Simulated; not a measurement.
**Geometry relaxation, with input and output: LaSe (part 1 of 2)**

LaSe (Fm-3m, 2 atoms in the cell), computed with DFT, PBE, plane waves, PAW, no spin polarisation.

The structure was built on a prototype by a generator; it need not be a known phase. Figures and captions count atoms from 1; the log counts them from 0 in places.

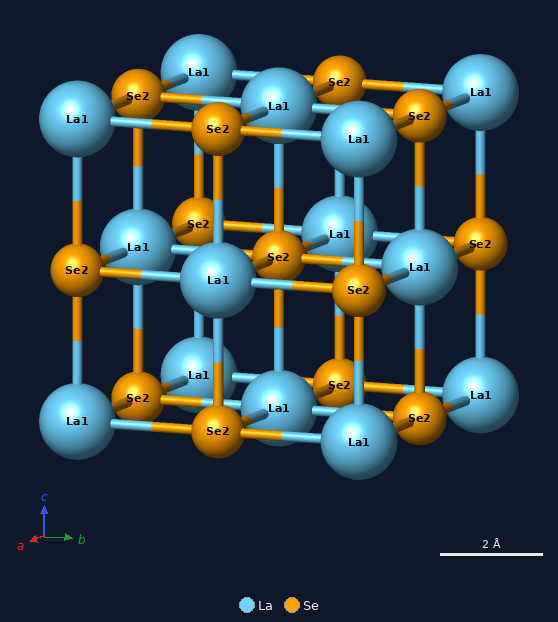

Figure 1. The starting structure (ball-and-stick view of the cell 4 times as large as that of the calculation, set on its symmetry axes, seen slightly off an axis; atoms are numbered from 1 in the order of the input). An atom can appear more than once, as a periodic image. Near neighbours in the periodic cell (some may lie outside the picture): La has 6 Se at 3.03 Å; Se has 6 La at 3.03 Å.

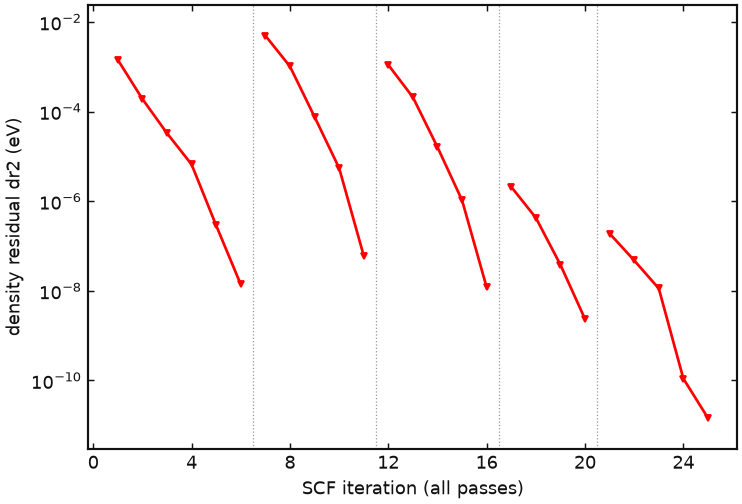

Figure 2. Convergence of the self-consistent field: density residual dr2 against the SCF iteration. The dotted lines part the SCF passes of the relaxation: geometry steps, rejected trials and re-solves on a re-selected basis. The 5 passes take 4 to 6 iterations each, 25 in all.

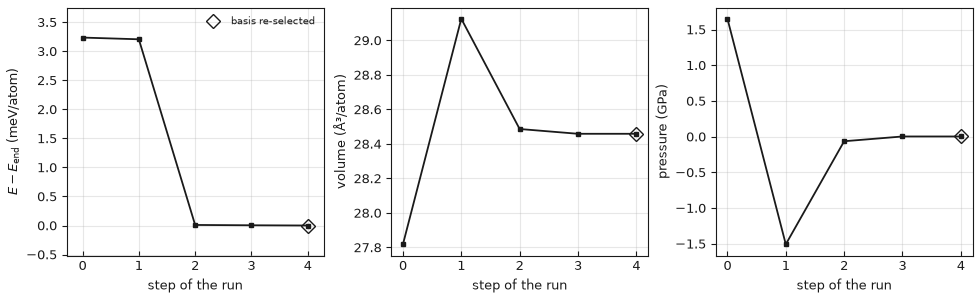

Figure 3. Progress of the relaxation, step by step (the first geometry is step 0 here and step 1 in the log).

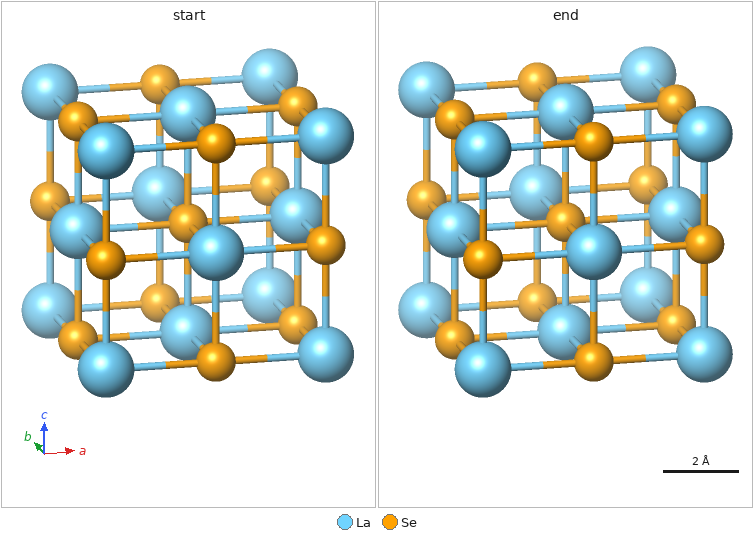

Figure 4. Before (left) and after (right) the relaxation, at one scale (ball-and-stick view of the cell 4 times as large as that of the calculation, set on its symmetry axes, seen slightly off an axis). No atom moves by more than 0.005 Å relative to the cell. The volume changes by +2.3 %, with a = b = c 6.060 → 6.106 Å (+0.8 %). Among the contacts that change: La1–Se2 3.030 → 3.053 Å. The space group stays Fm-3m (No. 225). Over 3 geometry steps the energy falls by 3.2 meV per atom. All forces vanish by symmetry, so only the cell relaxes. The pressure goes from 1.65 to 0.00 GPa. A last SCF at the same geometry on a re-selected plane-wave basis shifts the energy by next to nothing (0.0 meV per atom). (Atoms are counted from 1 in the order of the input.)

The input and output of the run follow.

Input file
```yaml
crystal:
  lattice:
    - [0.0, 3.03, 3.03]
    - [3.03, 0.0, 3.03]
    - [3.03, 3.03, 0.0]
  atoms:
    - { symbol: La, position: [0.0, 0.0, 0.0] }
    - { symbol: Se, position: [0.5, 0.5, 0.5] }
kpoints:
  mp_grid: { grid: [4, 4, 4] }
scf:
  occupations: { method: fermi_dirac, width: 0.02 }
hamiltonian:
  xc: pbe
  pseudopotentials: { kind: paw }
output:
  forces: true
  stress: true
  write_density: true
  write_potential: true
  elf: true
  volumetric_format: npy
relax:
  f_tol: 0.005
  max_steps: 40
  cell: {}
basis:
  ecutwfc: "600 eV"
```

Run as:
```bash
dft run input.yaml --threads 1 --pin off --max-ram 3584MiB --backend cpu --events-out ev --progress --plain --runs-dir out
```

Log
```
The last accepted step is kept in [file] (removed where the run ends without a failure and the disk answers)
Engine: dft, x86_64-unknown-linux-gnu
Pseudopotentials: kind: paw
Pseudopotential: La, paw, valence charge 11, recommended cutoff 420 eV (normal), La.paw
Pseudopotential: Se, paw, valence charge 16, recommended cutoff 420 eV (normal), Se.paw
Functional definition: PBE
  parameter kappa = 0.804
  parameter beta = 0.06672455060314922
  exchange = pbe_x(kappa = kappa, mu = beta*pi^2/3)
  correlation = pbe_c(beta = beta)
Crystal: 2 atoms, lattice volume = 55.636 Å³
Basis set: ecut = 600 eV, 1837 PW (Γ), exchange–correlation on 72×72×72 points (8 copies of the dense FFT grid, shifted against one another)
Bands: 18, of which v1, the nominal top of the filled ones, is band 14 counted from 1 (13 counted from 0)
Symmetry: 48 space group operations
Space group: Fm-3m (ITA 225), of the structure as read, at distance tolerance 3.8e-5 Å
k-points: 8 of 64
Non-local potential: La, projectors of the file, l = 0: 3, l = 1: 2, l = 2: 2, l = 3: 3
Non-local potential: Se, projectors of the file, l = 0: 2, l = 1: 2, l = 2: 3, l = 3: 1
PAW form: soft (Blöchl's): semilocal exchange-correlation on the pseudo side does not see the compensation charge
PAW one-centre angular grid: La, 590 points (default); XC on 64 Gauss nodes
PAW one-centre angular grid: Se, 590 points (default); XC on 64 Gauss nodes
Initial density: superposition of atomic densities (neutral atoms: chi_scale 0, normalization atom), corrected by the library's trained network
Initial wavefunctions: pseudopotential atomic-orbital guess
Functional: x = pbe(κ = 0.804, μ = 0.2195149727645171), c = pbe(β = 0.06672455060314922)
SCF iter   1: F=—  HF=-11723.157805 eV  |F-HF|=—  |Δ(HF+E_count)|=         —  Δρ=1.44e-3  dr2=1.43e-3  ethr=1.77e-3  ⟨swp⟩=4.2  Hψ=580  notcnv=0
preconditioner: auto → none  [insulator: Δε(μ)=0.457 eV  Ē_g=11.594 eV  σ=0.020 eV  W_gap=0.96  n_scr=14 (ndim 8)  ℏωp=19.3 eV  f_vac=0.000  D(μ)=1.50/eV (n_scr^D=14)  ε∞_Penn≈3.8]
SCF iter   2: F=—  HF=-11723.157158 eV  |F-HF|=—  |Δ(HF+E_count)|=   6.47e-4  Δρ=5.93e-4  dr2=1.91e-4  ethr=5.28e-6  ⟨swp⟩=2.4  Hψ=314  notcnv=0  defer=3
SCF iter   3: F=—  HF=-11723.157175 eV  |F-HF|=—  |Δ(HF+E_count)|=   1.72e-5  Δρ=2.99e-4  dr2=3.29e-5  ethr=7.07e-7  ⟨swp⟩=2.1  Hψ=214  notcnv=0  defer=3
SCF iter   4: F=—  HF=-11723.157194 eV  |F-HF|=—  |Δ(HF+E_count)|=   1.95e-5  Δρ=1.36e-4  dr2=6.63e-6  ethr=1.22e-7  ⟨swp⟩=2.0  Hψ=176  notcnv=0  defer=3
SCF iter   5: F=—  HF=-11723.157200 eV  |F-HF|=—  |Δ(HF+E_count)|=   6.10e-6  Δρ=2.59e-5  dr2=2.88e-7  ethr=2.46e-8  ⟨swp⟩=2.6  Hψ=200  notcnv=0  defer=3
SCF iter   6: F=-11723.157201 eV  HF=-11723.157201 eV  |F-HF|=4.50e-9  |Δ(HF+E_count)|=   2.79e-7  Δρ=7.27e-6  dr2=1.39e-8  ethr=3.70e-10  ⟨swp⟩=7.2  Hψ=777  notcnv=0
SCF 1 converged in 6 iterations: F = -11723.157201 eV  dr2 = 1.39e-8
  greatest PAW one-centre occupation: 1.000 electrons in one spin orbital (limit 2), on the Se atom at site 1 (counted from 0), in its partial waves of l = 2
relax step   1: F+E_penalty+E_count = -11723.15720072 eV  Δ(F+E_penalty+E_count) = +0.000e0 eV  max|allowed force component| = 3.313e-29 eV/Å  Δτ_max = 0.0000 Å  P = +1.651 GPa  Ω = 55.636 Å³  (6 SCF iters, dr2 threshold 1.00e-7 eV, accepted)
Crystal: 2 atoms, lattice volume = 58.251 Å³
Basis set: ecut = 600 eV, 1917 PW (Γ), exchange–correlation on 72×72×72 points (8 copies of the dense FFT grid, shifted against one another)
Initial density: handed on by an earlier stage of this run
Initial wavefunctions: those handed on with the density
iter 1 solved again at ethr=1.83e-5 eV; its pass at ethr=3.10e-3 eV (dr2=4.93e-3 eV) is discarded
SCF iter   1: F=—  HF=-11723.158916 eV  |F-HF|=—  |Δ(HF+E_count)|=         —  Δρ=2.08e-3  dr2=4.95e-3  ethr=1.83e-5  ⟨swp⟩=2.0  Hψ=1024  notcnv=0
preconditioner: auto → none  [insulator: Δε(μ)=0.455 eV  Ē_g=11.486 eV  σ=0.020 eV  W_gap=0.96  n_scr=14 (ndim 8)  ℏωp=18.8 eV  f_vac=0.000  D(μ)=1.50/eV (n_scr^D=14)  ε∞_Penn≈3.7]
SCF iter   2: F=—  HF=-11723.157579 eV  |F-HF|=—  |Δ(HF+E_count)|=   1.34e-3  Δρ=1.17e-3  dr2=1.02e-3  ethr=1.83e-5  ⟨swp⟩=2.6  Hψ=225  notcnv=0
SCF iter   3: F=—  HF=-11723.157274 eV  |F-HF|=—  |Δ(HF+E_count)|=   3.06e-4  Δρ=3.83e-4  dr2=7.65e-5  ethr=3.78e-6  ⟨swp⟩=3.0  Hψ=283  notcnv=0
SCF iter   4: F=—  HF=-11723.157259 eV  |F-HF|=—  |Δ(HF+E_count)|=   1.42e-5  Δρ=1.14e-4  dr2=5.51e-6  ethr=2.84e-7  ⟨swp⟩=2.0  Hψ=171  notcnv=0
SCF iter   5: F=-11723.157260 eV  HF=-11723.157260 eV  |F-HF|=7.54e-9  |Δ(HF+E_count)|=   2.14e-7  Δρ=1.19e-5  dr2=6.11e-8  ethr=7.41e-10  ⟨swp⟩=6.1  Hψ=897  notcnv=0
SCF 2 converged in 5 iterations: F = -11723.157260 eV  dr2 = 6.11e-8
relax step   2: F+E_penalty+E_count = -11723.15725969 eV  Δ(F+E_penalty+E_count) = -5.897e-5 eV  max|allowed force component| = 3.550e-30 eV/Å  Δτ_max = 0.0000 Å  P = -1.507 GPa  Ω = 58.251 Å³  energy of the carried Pulay correction = -1.806e-5 eV  (5 SCF iters, dr2 threshold 2.00e-7 eV, accepted)
Crystal: 2 atoms, lattice volume = 56.973 Å³
iter 1 solved again at ethr=3.97e-6 eV; its pass at ethr=3.10e-3 eV (dr2=1.07e-3 eV) is discarded
SCF iter   1: F=—  HF=-11723.164029 eV  |F-HF|=—  |Δ(HF+E_count)|=         —  Δρ=9.96e-4  dr2=1.10e-3  ethr=3.97e-6  ⟨swp⟩=1.6  Hψ=985  notcnv=0
preconditioner: auto → none  [insulator: Δε(μ)=0.455 eV  Ē_g=11.497 eV  σ=0.020 eV  W_gap=0.96  n_scr=14 (ndim 8)  ℏωp=19.1 eV  f_vac=0.000  D(μ)=1.50/eV (n_scr^D=14)  ε∞_Penn≈3.7]
SCF iter   2: F=—  HF=-11723.163722 eV  |F-HF|=—  |Δ(HF+E_count)|=   3.07e-4  Δρ=5.43e-4  dr2=2.09e-4  ethr=3.97e-6  ⟨swp⟩=2.0  Hψ=216  notcnv=0
SCF iter   3: F=—  HF=-11723.163657 eV  |F-HF|=—  |Δ(HF+E_count)|=   6.47e-5  Δρ=1.81e-4  dr2=1.61e-5  ethr=7.75e-7  ⟨swp⟩=3.0  Hψ=283  notcnv=0
SCF iter   4: F=—  HF=-11723.163654 eV  |F-HF|=—  |Δ(HF+E_count)|=   3.60e-6  Δρ=5.07e-5  dr2=1.05e-6  ethr=5.95e-8  ⟨swp⟩=2.0  Hψ=171  notcnv=0
SCF iter   5: F=-11723.163654 eV  HF=-11723.163654 eV  |F-HF|=4.24e-9  |Δ(HF+E_count)|=   6.40e-9  Δρ=5.29e-6  dr2=1.20e-8  ethr=7.41e-10  ⟨swp⟩=7.6  Hψ=890  notcnv=0
SCF 3 converged in 5 iterations: F = -11723.163654 eV  dr2 = 1.20e-8
relax step   3: F+E_penalty+E_count = -11723.16365360 eV  Δ(F+E_penalty+E_count) = -6.394e-3 eV  max|allowed force component| = 3.418e-30 eV/Å  Δτ_max = 0.0000 Å  P = -0.064 GPa  Ω = 56.973 Å³  energy of the carried Pulay correction = -9.338e-6 eV  (5 SCF iters, dr2 threshold 2.00e-7 eV, accepted)
Crystal: 2 atoms, lattice volume = 56.917 Å³
iter 1 solved again at ethr=7.69e-9 eV; its pass at ethr=3.10e-3 eV (dr2=2.08e-6 eV) is discarded
SCF iter   1: F=—  HF=-11723.163665 eV  |F-HF|=—  |Δ(HF+E_count)|=         —  Δρ=4.38e-5  dr2=2.09e-6  ethr=7.69e-9  ⟨swp⟩=2.1  Hψ=932  notcnv=0
preconditioner: auto → none  [insulator: Δε(μ)=0.457 eV  Ē_g=11.511 eV  σ=0.020 eV  W_gap=0.96  n_scr=14 (ndim 8)  ℏωp=19.1 eV  f_vac=0.000  D(μ)=1.50/eV (n_scr^D=14)  ε∞_Penn≈3.7]
SCF iter   2: F=—  HF=-11723.163665 eV  |F-HF|=—  |Δ(HF+E_count)|=   1.36e-7  Δρ=2.47e-5  dr2=4.27e-7  ethr=7.69e-9  ⟨swp⟩=2.0  Hψ=180  notcnv=0
SCF iter   3: F=—  HF=-11723.163665 eV  |F-HF|=—  |Δ(HF+E_count)|=   1.19e-7  Δρ=8.87e-6  dr2=3.82e-8  ethr=1.58e-9  ⟨swp⟩=2.6  Hψ=231  notcnv=0
SCF iter   4: F=-11723.163665 eV  HF=-11723.163665 eV  |F-HF|=3.46e-10  |Δ(HF+E_count)|=   1.48e-9  Δρ=2.42e-6  dr2=2.35e-9  ethr=3.81e-11  ⟨swp⟩=6.8  Hψ=682  notcnv=0
SCF 4 converged in 4 iterations: F = -11723.163665 eV  dr2 = 2.35e-9
```

Time and hardware: the run behind this (2 atoms in its input) took 5.7 s of wall time on one thread of Intel Xeon Platinum 8259CL (Skylake/Cascade Lake), with a peak memory of 0.41 GiB. The host was shared, so the time is rough. The program was a development build.
